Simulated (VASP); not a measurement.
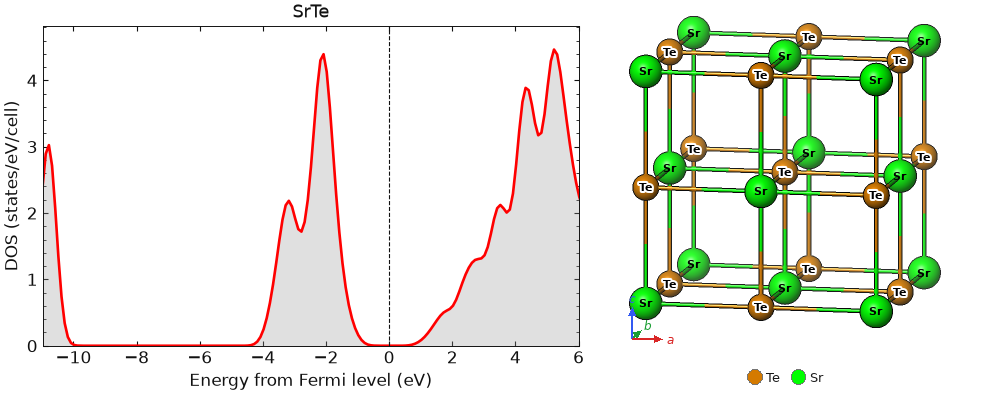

Density of states, beside the structure. Energies are counted from the Fermi level, put mid-gap where there is a gap. The DOS curve is built from the levels of the k mesh with Gaussians 0.55 eV wide, which also blur the band edges; ripples of that width can come from the mesh.

System: rocksalt SrTe, space group Fm-3m (No. 225), 2 atoms in the primitive cell.

```cif
data_structure
_symmetry_space_group_name_H-M 'P 1'
_symmetry_Int_Tables_number 1
_cell_length_a 4.6777
_cell_length_b 4.6777
_cell_length_c 4.6777
_cell_angle_alpha 60.000
_cell_angle_beta 60.000
_cell_angle_gamma 60.000
_cell_volume 72.37
loop_
_atom_site_label
_atom_site_type_symbol
_atom_site_fract_x
_atom_site_fract_y
_atom_site_fract_z
_atom_site_occupancy
Te1 Te 0.50000 0.50000 0.50000 1
Sr1 Sr 0.00000 0.00000 0.00000 1
```

Method: r2SCAN, VASP PAW PBE potentials, release 64 (Te, Sr_sv), no spin polarisation, no spin-orbit coupling, 8×8×8 k mesh, 520 eV cutoff (VASP).

Is there a gap at the Fermi level, and how wide?

Answer. There is a gap; over the k points computed it is 2.04 eV (indirect; the smallest direct gap on the k mesh is 2.81 eV).

Where is the tallest peak of the filled states in the window?

Answer. Within the window shown, the tallest peak of the filled states lies 1.1 eV under the valence-band top, at about 4.4 states per eV and cell.

The PAW data sets were made with another functional. Spin-orbit coupling is left out, which matters for Te. LDA, GGA and most meta-GGA functionals understate gaps.

Run time: the r2SCAN band structure behind this (2 atoms in its input) took 5.8 min of wall time on one MPI rank of Intel Xeon Platinum 8259CL (Skylake/Cascade Lake). The command was `mpirun -np 1 vasp_std > vasp.out`. The host was shared with other jobs.
